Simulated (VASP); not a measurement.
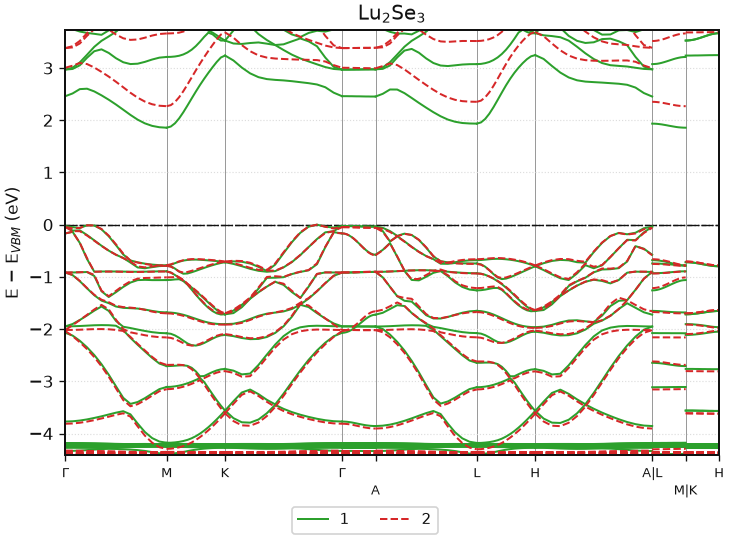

Band structures of Lu$_{2}$Se$_{3}$, space group P-3m1 (No. 164), 5 atoms in the cell (a = 4.051 Å, c = 10.605 Å (hexagonal axes)), by two methods on the same cell. Each is counted from its own valence-band top.

Which curve is which? The methods: SCAN, AM05.

Answer. 1 is AM05; 2 is SCAN. AM05 gives a gap of 1.86 eV along the path and SCAN gives a gap of 2.27 eV along the path.

Settings. AM05: VASP PAW PBE potentials, release 64 (Lu, Se), no spin polarisation, no spin-orbit coupling, 6×6×3 k mesh, 520 eV cutoff, Fermi-Dirac smearing of 0.05 eV (VASP 6.6.1). SCAN: VASP PAW PBE potentials, release 64 (Lu, Se), no spin polarisation, no spin-orbit coupling, 6×6×3 k mesh, 520 eV cutoff, Fermi-Dirac smearing of 0.05 eV (VASP).

The PAW data sets were made with another functional. Spin-orbit coupling is left out, which matters for Lu and Se. LDA, GGA and most meta-GGA functionals understate gaps. Semilocal functionals put the filled 4f levels of Lu too high. The cell was built by a generator and needn't be a form met in nature.

Wall times with 5 atoms in the input: AM05 band structure, 9.6 min; SCAN band structure, 33 min. They ran on one MPI rank of Intel Xeon Platinum 8488C (Sapphire Rapids). Launch command: `mpirun -np 1 vasp_std > vasp.out`. The times give a sense of scale, and aren't a controlled comparison. The hosts were shared with other jobs, which can slow a run.
